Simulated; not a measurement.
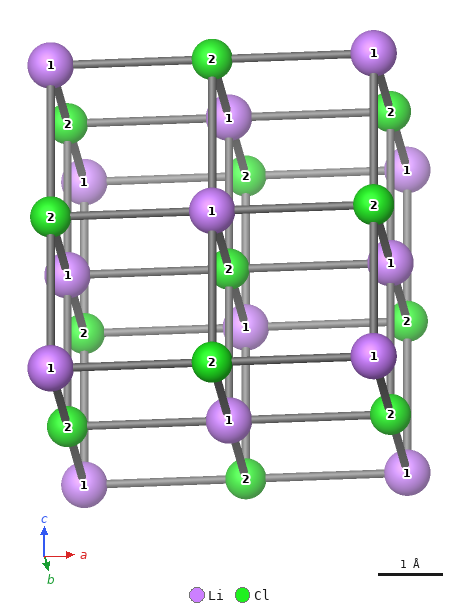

The starting point is a crystal of LiCl (built on the rocksalt type) at its r2SCAN-relaxed geometry. The picture is a ball-and-stick view of the conventional cell (4 times the calculation's cell), seen from a free direction. Lengths and directions refer to the drawn axes.

Computed with DFT, r2SCAN, plane waves, PAW. Set-up: plane-wave cutoff 500 eV; k-point mesh 8 × 8 × 8; occupations fixed; no spin polarisation.

The variant: All lengths are scaled by −4.0 % (volume −11.5 %). The atoms were relaxed with r2SCAN under that strain, and this is a single point on that geometry.

What does the calculation give for the changed structure?

Energy change: +30.1 meV per atom. The pressure goes from 0.0 to 5.6 GPa. All forces vanish by symmetry. Among the bonded contacts that change: Cl–Li 2.556 → 2.454 Å. The space group stays Fm-3m (No. 225).

Drawn alike, the variant:

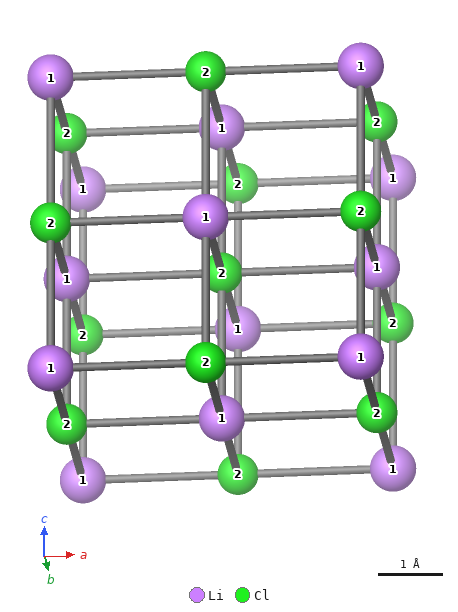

Of two timed runs behind this (r2SCAN single point; inputs of 2 atoms), the shorter took 3 s of wall time and the longer 5.8 s, on 2 threads (processor not recorded). The program was a development build.
